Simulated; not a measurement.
Band-structure calculation, with input and output: RuN

System: RuN (2 atoms in the cell).
Method: DFT, LDA, PAW with the program's default frozen-core files, scalar-relativistic, no spin polarisation.

Its volume is 0.40 times that of the source entry. It belongs to a series of runs on one base structure; here: volume scaled by 0.4, PAW files. Figures and captions count atoms from 1; the log counts them from 0 in places.

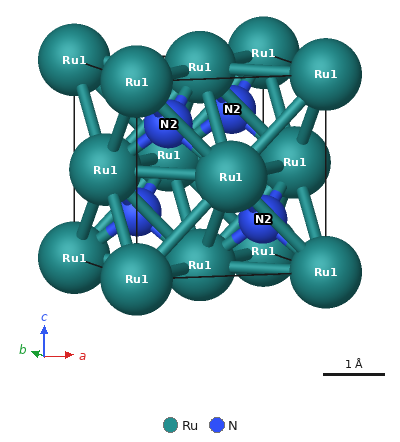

Fig. 1: The structure as given in the input (ball-and-stick view of the cell 4 times as large as that of the calculation, set on its symmetry axes, seen slightly off an axis; atoms are numbered from 1 in the order of the input). Near neighbours in the crystal (not all of them lie inside the picture): Ru has 4 N at 1.43 Å and 12 Ru at 2.33 Å; N has 4 Ru at 1.43 Å.

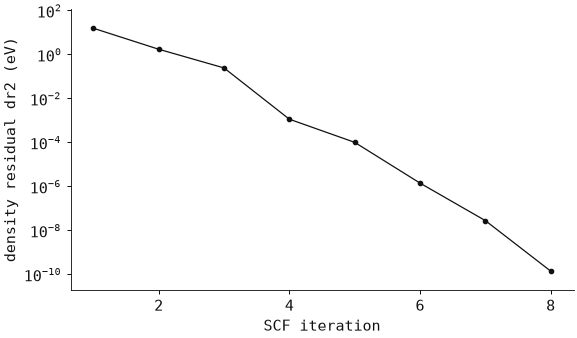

Fig. 2: Convergence of the self-consistent field: density residual dr2 against the SCF iteration. The residual falls at every step.

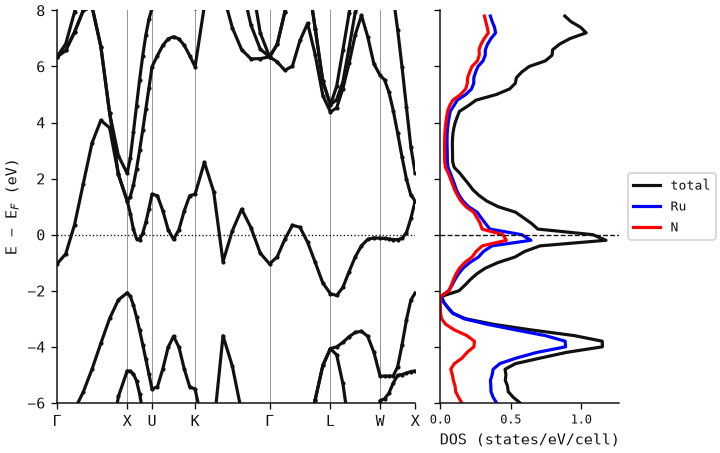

Fig. 3: Band structure along Γ–X–U–K–Γ–L–W–X and density of states (projected on Löwdin-orthogonalised atomic shells), with energies from the Fermi level. Bands cross the Fermi level: a metal at this level of theory.

The input that produced these results follows, with the program's output.

### Input
```yaml
crystal:
  lattice:
    - [0.0, 1.6471300758, 1.6471300758]
    - [1.6471300758, 0.0, 1.6471300758]
    - [1.6471300758, 1.6471300758, 0.0]
  atoms:
    - { symbol: Ru, position: [0.0, 0.0, 0.0] }
    - { symbol: "N", position: [0.25, 0.25, 0.25] }
kpoints:
  mp_grid: { grid: [17, 17, 17] }
  band_path:
    path:
      - [0.0, 0.0, 0.0]
      - [-0.5, -0.5, 0.0]
      - [-0.375, -0.375, 0.25]
      - [-0.375, 0.0, 0.375]
      - [0.0, 0.0, 0.0]
      - [0.0, 0.0, 0.5]
      - [-0.5, -0.25, 0.25]
      - [-0.5, -0.5, 0.0]
    npoints: 8
scf:
  occupations: { method: fermi_dirac, width: 0.1 }
hamiltonian:
  xc: lda
  pseudopotentials: { kind: paw }
output:
  forces: true
  stress: true
  eigenvalues: true
  populations: true
  dos: { projected: true, de: 0.2, e_range: [-14, 8] }
```

Command:
```bash
dft run input.yaml --threads 1 --pin off --max-ram 2048MiB --backend cpu --events-out ev --progress --plain --runs-dir out
```

### Output
```
Engine: dft, aarch64-unknown-linux-gnu
Pseudopotentials: kind: paw
Pseudopotential: Ru, paw, valence charge 16, recommended cutoff 420 eV (normal), Ru.paw
Pseudopotential: N, paw, valence charge 5, recommended cutoff 420 eV (normal), N.paw
Functional definition: SPW92
  exchange = slater_x
  correlation = pw_c
Crystal: 2 atoms, lattice volume = 8.937 Å³
Basis set: ecut = 420 eV, 169 PW (Γ)
Bands: 15, of which v1, the nominal top of the filled ones, is band 11 counted from 1 (10 counted from 0)
Symmetry: 24 space group operations
Space group: F-43m (ITA 216), of the structure as read, at distance tolerance 2.1e-5 Å
k-points: 165 of 4913 (time reversal used)
Non-local potential: Ru, projectors of the file, l = 0: 3, l = 1: 2, l = 2: 2, l = 3: 1
Non-local potential: N, projectors of the file, l = 0: 2, l = 1: 2, l = 2: 1
PAW form: soft (Blöchl's): semilocal exchange-correlation on the pseudo side does not see the compensation charge
PAW frozen core: Ru, regenerated for the run's functional, and the local potential with it (the file was generated under x = pbe(κ = 0.804, μ = 0.2195149727645171), c = pbe(β = 0.06672455060314922))
PAW frozen core: N, regenerated for the run's functional, and the local potential with it (the file was generated under x = pbe(κ = 0.804, μ = 0.2195149727645171), c = pbe(β = 0.06672455060314922))
PAW one-centre angular grid: Ru, 590 points (default); XC on 64 Gauss nodes
PAW one-centre angular grid: N, 110 points (default); XC on 64 Gauss nodes
Initial density: superposition of atomic densities (neutral atoms: chi_scale 0, normalization atom), corrected by the library's trained network
Initial wavefunctions: pseudopotential atomic-orbital guess
Functional: x = slater, c = lda
SCF iter   1: F=—  HF=-6101.311222 eV  |F-HF|=—  |Δ(HF+E_count)|=         —  Δρ=5.77e-1  dr2=1.55e1  ethr=1.77e-3  ⟨swp⟩=7.1  Hψ=16217  notcnv=0
preconditioner: auto → none  [metal: Δε(μ)=0.011 eV  Ē_g=22.776 eV  σ=0.100 eV  W_gap=0.03  n_scr=0 (ndim 8)  ℏωp=44.8 eV  f_vac=0.000  D(μ)=0.76/eV (n_scr^D=14)]
SCF iter   2: F=—  HF=-6095.796144 eV  |F-HF|=—  |Δ(HF+E_count)|=    5.52e0  Δρ=2.29e-1  dr2=1.72e0  ethr=1.77e-3  ⟨swp⟩=4.6  Hψ=8660  notcnv=0  defer=7
SCF iter   3: F=—  HF=-6095.168443 eV  |F-HF|=—  |Δ(HF+E_count)|=   6.28e-1  Δρ=9.63e-2  dr2=2.43e-1  ethr=1.77e-3  ⟨swp⟩=3.3  Hψ=6402  notcnv=0  defer=6
SCF iter   4: F=—  HF=-6095.067826 eV  |F-HF|=—  |Δ(HF+E_count)|=   1.01e-1  Δρ=8.91e-3  dr2=1.13e-3  ethr=1.16e-3  ⟨swp⟩=3.5  Hψ=5341  notcnv=0  defer=5
SCF iter   5: F=—  HF=-6095.068127 eV  |F-HF|=—  |Δ(HF+E_count)|=   3.00e-4  Δρ=2.34e-3  dr2=1.00e-4  ethr=5.38e-6  ⟨swp⟩=2.2  Hψ=4240  notcnv=0  defer=5
SCF iter   6: F=—  HF=-6095.068173 eV  |F-HF|=—  |Δ(HF+E_count)|=   4.60e-5  Δρ=2.34e-4  dr2=1.40e-6  ethr=4.78e-7  ⟨swp⟩=2.2  Hψ=4000  notcnv=0  defer=5
SCF iter   7: F=—  HF=-6095.068173 eV  |F-HF|=—  |Δ(HF+E_count)|=   3.28e-8  Δρ=2.39e-5  dr2=2.75e-8  ethr=4.76e-10  ⟨swp⟩=8.4  Hψ=14617  notcnv=0
SCF iter   8: F=-6095.068173 eV  HF=-6095.068173 eV  |F-HF|=9.19e-11  |Δ(HF+E_count)|=   6.93e-9  Δρ=1.75e-6  dr2=1.39e-10  ethr=1.31e-10  ⟨swp⟩=2.9  Hψ=9432  notcnv=0
SCF 1 converged in 8 iterations: F = -6095.068173 eV  dr2 = 1.39e-10
  greatest PAW one-centre occupation: 1.077 electrons in one spin orbital (limit 2), on the Ru atom at site 0 (counted from 0), in its partial waves of l = 1
NSCF: frozen V_eff on 57 k-points
SCF converged after 8 iterations
Free energy (F): -6095.068173 eV
Harris-Foulkes:  -6095.068173 eV  (|F-HF|=9.19e-11)
Internal energy: -6095.039376 eV  (E = F + TS)
E sigma→0 (E₀):  -6095.053774 eV
Entropy (-TS):   -0.028797 eV (-14.399 meV/atom)
Fermi energy:    50.541264 eV
--- Per-component energies (eV) ---
  E_band       = 436.781684
  E_kinetic    = 773.124890
  E_local      = -764.589070  (includes V_loc(G=0)·N_el)
  E_nonlocal   = 448.705770
  E_hartree    = 301.010376
  E_xc         = -274.419110
  E_vxc        = -348.259110  (∫ρ·V_xc dr)
  E_paw        = -3483.328676  (= ΣΔE_a)
  E_vpaw       = -274.221061  (= ΣTr[D̂ρ^β])
  E_aug_tail   = -0.000206  (compensation charges beyond the density's cutoff)
  E_ewald      = -3096.195078
  E_core_change = 0.651729  (= ΣΔE_core)
  E_smearing   = -0.028797  (= −TS)
  E_closure    = -0.000000  (closes the sum)
  Σ components = -6095.068173   (vs F -6095.068173, Δ=0.00e0)
--- Forces (eV/Å), atoms counted from 1 ---
  atom   1  Ru     0.00000000    -0.00000000    -0.00000000
  atom   2  N      0.00000000     0.00000000    -0.00000000
  max |Σ_I F_I| component: 8.88e-16 eV/Å
--- Stress (GPa, compression-positive) ---
     1894.159405      -0.000000       0.000000
        0.000000    1894.159405       0.000000
        0.000000       0.000000    1894.159405
  P = ⅓ Tr σ = 1894.1594 GPa (18941.594 kbar)
--- Band table (eV; the first three rows and the last of 165) ---
  k-point 0: bands = ["-28.8545", "3.1659", "3.1659", "3.1659", "26.5373", "30.1737", "30.1737", "30.1737", "43.7656", "43.7656", "49.4959", "56.8834", "56.8834", "56.8834", "71.6936"]
  k-point 1: bands = ["-28.8148", "2.9322", "3.1336", "3.1336", "26.7347", "30.2395", "30.2891", "30.2891", "43.6063", "43.6063", "49.7243", "56.7252", "57.2821", "57.2821", "71.6382"]
  k-point 2: bands = ["-28.6995", "2.2861", "3.0420", "3.0420", "27.1495", "30.5838", "30.6087", "30.6087", "43.2438", "43.2438", "50.2926", "56.4305", "58.3230", "58.3230", "70.6591"]
  k-point 164: bands = ["-27.1214", "-1.3063", "-0.2636", "0.7395", "29.4600", "31.8685", "35.2584", "37.1258", "43.8539", "46.0234", "50.4323", "56.3572", "60.5639", "65.8460", "69.9346"]
--- Löwdin populations: 2 sites ---
  site symbol       q [e]
     0     Ru     15.6976
     1      N      5.1108
  spilling = 0.009126 (of n_electrons = 21.000000)
```

### File dos.tsv
```
# E-E_F[eV]	g_bin_mean(E)[states/eV]	N(E)
# format = dft-dos/2
# fermi_ev = 50.541264
# fermi_mp_grid = 17 17 17
# fermi_mp_shift = 0 0 0
# tetrahedron_fermi_ev = 50.517422
# g_bin_mean(E): the states in a bin one row spacing wide, centred on E, divided by that spacing. States that the method places at a single energy (under output.dos.method: tetrahedron, those of a tetrahedron whose four corners have one energy) are counted whole in the row whose bin holds that energy (on the edge of two bins, in the lower row). The sum of g_bin_mean over a run of rows, times the row spacing, is the number of states from half a spacing under the first of them to half a spacing over the last (a plain sum, not the trapezoid rule).
-14.000000	3.844847e-1	1.448781e1
-13.800000	3.746177e-1	1.456362e1
-13.600000	3.737272e-1	1.463808e1
-13.400000	3.984544e-1	1.471449e1
-13.200000	4.154603e-1	1.479667e1
-13.000000	4.293541e-1	1.488088e1
-12.800000	4.590043e-1	1.496917e1
-12.600000	5.300354e-1	1.506699e1
-12.400000	5.872622e-1	1.518022e1
-12.200000	5.667217e-1	1.529722e1
-12.000000	5.508469e-1	1.540723e1
-11.800000	7.119244e-1	1.553111e1
-11.600000	5.878742e-1	1.567113e1
-11.400000	4.037928e-1	1.576749e1
-11.200000	2.680004e-1	1.583266e1
-11.000000	2.048757e-1	1.587878e1
-10.800000	1.657319e-1	1.591598e1
-10.600000	1.366943e-1	1.594613e1
-10.400000	1.131750e-1	1.597010e1
-10.200000	1.328491e-1	1.599452e1
-10.000000	1.542552e-1	1.602222e1
-9.800000	1.903613e-1	1.605584e1
-9.600000	2.735994e-1	1.610278e1
-9.400000	4.082297e-1	1.616533e1
-9.200000	5.094580e-1	1.626353e1
-9.000000	5.478459e-1	1.636949e1
-8.800000	5.736954e-1	1.648184e1
-8.600000	6.036246e-1	1.659876e1
-8.400000	5.941039e-1	1.672065e1
-8.200000	5.567296e-1	1.683564e1
-8.000000	5.301882e-1	1.694399e1
-7.800000	5.056051e-1	1.704756e1
-7.600000	4.786034e-1	1.714609e1
-7.400000	4.613440e-1	1.723961e1
-7.200000	4.675593e-1	1.733181e1
-7.000000	5.065689e-1	1.742806e1
-6.800000	6.058327e-1	1.753996e1
-6.600000	6.079497e-1	1.766421e1
-6.400000	5.871576e-1	1.778141e1
-6.200000	5.963059e-1	1.790070e1
-6.000000	5.657706e-1	1.801729e1
-5.800000	5.176188e-1	1.812633e1
-5.600000	4.820390e-1	1.822510e1
-5.400000	4.770049e-1	1.832066e1
-5.200000	4.614976e-1	1.841463e1
-5.000000	4.658142e-1	1.850825e1
-4.800000	4.598080e-1	1.859899e1
-4.600000	5.338487e-1	1.869479e1
-4.400000	7.114631e-1	1.881955e1
-4.200000	8.944809e-1	1.897831e1
-4.000000	1.150425e0	1.918700e1
-3.800000	1.149128e0	1.941914e1
-3.600000	9.499918e-1	1.963691e1
-3.400000	6.487660e-1	1.979731e1
-3.200000	3.804693e-1	1.989747e1
-3.000000	1.804911e-1	1.995060e1
-2.800000	8.969750e-2	1.997588e1
-2.600000	5.465784e-2	1.998972e1
-2.400000	2.347293e-2	1.999742e1
-2.200000	9.716271e-3	1.999988e1
-2.000000	1.327504e-1	2.001282e1
-1.800000	1.757094e-1	2.004489e1
-1.600000	2.134136e-1	2.008295e1
-1.400000	2.584279e-1	2.013011e1
-1.200000	3.177208e-1	2.018705e1
-1.000000	4.064592e-1	2.025841e1
-0.800000	5.289814e-1	2.035269e1
-0.600000	5.981231e-1	2.046626e1
-0.400000	7.074251e-1	2.059447e1
-0.200000	1.175781e0	2.076781e1
0.000000	1.082366e0	2.102721e1
0.200000	6.918842e-1	2.119300e1
0.400000	6.472427e-1	2.132359e1
0.600000	5.912608e-1	2.144905e1
0.800000	5.348526e-1	2.156198e1
1.000000	4.098057e-1	2.165753e1
1.200000	3.297424e-1	2.172995e1
1.400000	2.751008e-1	2.179018e1
1.600000	2.319329e-1	2.184058e1
1.800000	2.017983e-1	2.188377e1
2.000000	1.695760e-1	2.192109e1
2.200000	1.379620e-1	2.195153e1
2.400000	9.888711e-2	2.197557e1
2.600000	8.804738e-2	2.199336e1
2.800000	8.734015e-2	2.201086e1
3.000000	8.683550e-2	2.202830e1
3.200000	8.568164e-2	2.204554e1
3.400000	8.678567e-2	2.206274e1
3.600000	8.975923e-2	2.208032e1
3.800000	9.606786e-2	2.209881e1
4.000000	1.062232e-1	2.211892e1
4.200000	1.204603e-1	2.214155e1
4.400000	1.361699e-1	2.216714e1
4.600000	1.987155e-1	2.220000e1
4.800000	2.541717e-1	2.224403e1
5.000000	3.978634e-1	2.230915e1
5.200000	4.924309e-1	2.239856e1
5.400000	5.323110e-1	2.250360e1
5.600000	5.399992e-1	2.260946e1
5.800000	5.775130e-1	2.272160e1
6.000000	6.305521e-1	2.284031e1
6.200000	7.455332e-1	2.297714e1
6.400000	7.928405e-1	2.313549e1
6.600000	7.976799e-1	2.329231e1
6.800000	8.472122e-1	2.345680e1
7.000000	9.221344e-1	2.363253e1
7.200000	1.035420e0	2.382940e1
7.400000	9.949648e-1	2.403657e1
7.600000	9.274950e-1	2.422630e1
7.800000	8.837657e-1	2.441236e1
8.000000	7.875055e-1	2.457486e1
```

### File populations.tsv
```
# site	symbol	l	j	q
# orbitals = lowdin
# n_electrons = 21.000000
# spilling = 0.009126
0	Ru	0_4S	-	1.848765
0	Ru	0_5S	-	0.497269
0	Ru	1_4P	-	5.852036
0	Ru	2_4D	-	7.499521
1	N	0_2S	-	1.190793
1	N	1_2P	-	3.919970
```

### Results in brief

```tsv
quantity	value
outcome	converged
space group (tolerance 0.01 Å)	F-43m (216)
electrons treated	21
free energy	−6095.0682 eV
Fermi energy	50.541 eV
pressure	1894.16 GPa
electronic character	metal
largest force (length of the vector)	under 0.001 eV/Å
hardware	1 thread of Arm Neoverse V1, 24 GiB of memory available, shared host
wall time	6 s
peak memory	0.29 GiB
```

### Notes

The cell holds an odd number of electrons but the run has no spin polarisation. The cell is under a pressure of 1894 GPa at this level, so it is not at its volume of zero pressure.
